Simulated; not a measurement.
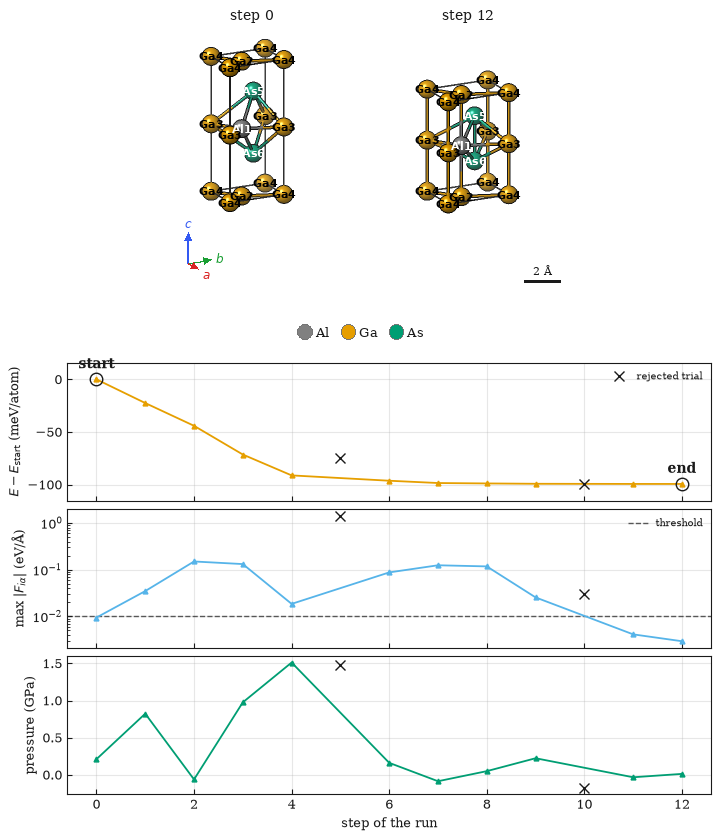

First and last geometry of a relaxation of solid AlGa3As2 (a generated structure, set up in P-6m2), with the history of the run. A ball-and-stick model of the cell of the calculation, seen slightly off an axis.

Computed with DFT PBE, scalar-relativistic, plane waves, PAW.

Input
```yaml
crystal:
  lattice:
    - [4.2799703216, 0.0, 0.0]
    - [-2.1399851608, 3.706563026, 0.0]
    - [0.0, 0.0, 7.7334732585]
  atoms:
    - { symbol: Al, position: [0.6666666667, 0.3333333333, 0.5] }
    - { symbol: Ga, position: [0.6666666667, 0.3333333333, 0.0] }
    - { symbol: Ga, position: [0.0, 0.0, 0.5] }
    - { symbol: Ga, position: [0.0, 0.0, 0.0] }
    - { symbol: As, position: [0.3333333333, 0.6666666667, 0.7311127509] }
    - { symbol: As, position: [0.3333333333, 0.6666666667, 0.2688872491] }
basis:
  ecutwfc: 420
kpoints:
  mp_grid: { grid: [12, 12, 6] }
hamiltonian:
  xc: pbe
scf:
  occupations: { method: gaussian, width: 0.1 }
output:
  forces: true
  stress: true
  eigenvalues: true
  write_density: true
  write_potential: true
  elf: true
  volumetric_format: npy
relax:
  adjacent_minimum: "off"
  f_tol: 0.01
  max_steps: 80
  cell: { stress_tol: 0.05 }
```

Run as
```bash
dft run input.yaml --threads 1 --pin off --max-ram 2560MiB --backend cpu --events-out ev --progress --plain --runs-dir out
```

**Read the history and describe the run.**

The run was cut off at its time limit before the program reported convergence, but its last step already meets the force threshold: the largest component is 0.0029 eV/Å against 0.01 eV/Å. The pressure is within 0.01 GPa of its target. After 10 accepted moves (12 points after the start) the energy has fallen by 99.3 meV per atom. The largest force component goes from 0.0094 to 0.0029 eV/Å. Pressure: 0.21 GPa at the start and 0.01 GPa at the end. The line search rejected the trial steps at points 5, 10 of the run, counted from 0. The largest moves relative to the cell, 0.057 Å, are those of As5 and As6. As5 goes along −c. Al and Ga stay in place. Cell: a = b 4.280 → 4.803 Å (+12.2 %), c 7.733 → 5.856 Å (−24.3 %). Volume −4.6 %. Among the contacts that change: As5–As6 3.575 → 2.594 Å, Al1–Ga2 3.867 → 2.928 Å, Ga3–Ga4 3.867 → 2.928 Å, As5–As6 (another image) 4.159 → 3.262 Å. New near contacts form: Al1–Ga2 (3.87 → 2.93 Å), Ga3–Ga4 (3.87 → 2.93 Å). The space group stays P-6m2 (No. 187). The run took 12 min on 1 thread of AMD EPYC 7R43 64-Core Processor (Zen 3) (shared host), peak memory 0.7 GiB.
